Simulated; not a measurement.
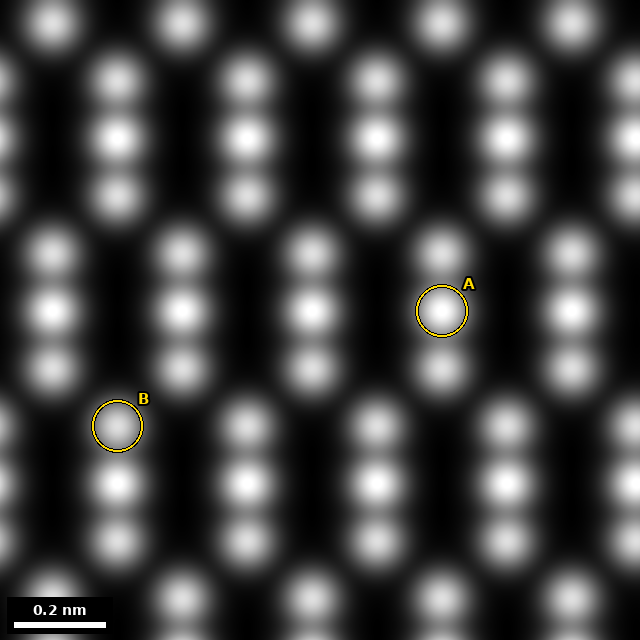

HAADF-like image of YSb (P6_3/mmc, No. 194) along [201]. Simulated incoherent Z contrast: every atom adds Z^1.7 spread by a probe of 0.81 Å full width; channelling and multiple scattering are left out. The probe carries 15 % of its weight in a tail 2.5 times as wide. The display is stretched by a gamma of 0.65; percentages refer to the linear signal. Structure: the end point of a relaxation with the program, DFT PBE, scalar-relativistic, plane waves, PAW; the starting structure was generated, so it need not be a known form of this composition.

```cif
data_structure
_symmetry_space_group_name_H-M 'P6_3/mmc'
_symmetry_Int_Tables_number 194
_cell_length_a 4.3567
_cell_length_b 4.3567
_cell_length_c 7.4883
_cell_angle_alpha 90.000
_cell_angle_beta 90.000
_cell_angle_gamma 120.000
_cell_volume 123.09
loop_
_atom_site_label
_atom_site_type_symbol
_atom_site_symmetry_multiplicity
_atom_site_Wyckoff_symbol
_atom_site_fract_x
_atom_site_fract_y
_atom_site_fract_z
_atom_site_occupancy
Y1 Y 2 a 0.00000 0.00000 0.00000 1
Sb1 Sb 2 c 0.33333 0.66667 0.25000 1
```

### Which atoms make up the marked columns?

A: Y (2 Y per 11.49 Å along the beam; the brightest kind). B: Sb (1 Sb per 11.49 Å along the beam; about 80 % of the brightest peak). Brightness is counted from the darkest point of the image.

Time and hardware: the PBE cell relaxation behind this (4 atoms in its input) took 83 s of wall time on one thread of Arm Neoverse V1, with a peak memory of 0.54 GiB. Launch command: `dft run input.yaml --threads 1 --pin off --max-ram 2560MiB --backend cpu --events-out ev --progress --plain --runs-dir out`. The host was shared, and the program was a development build.
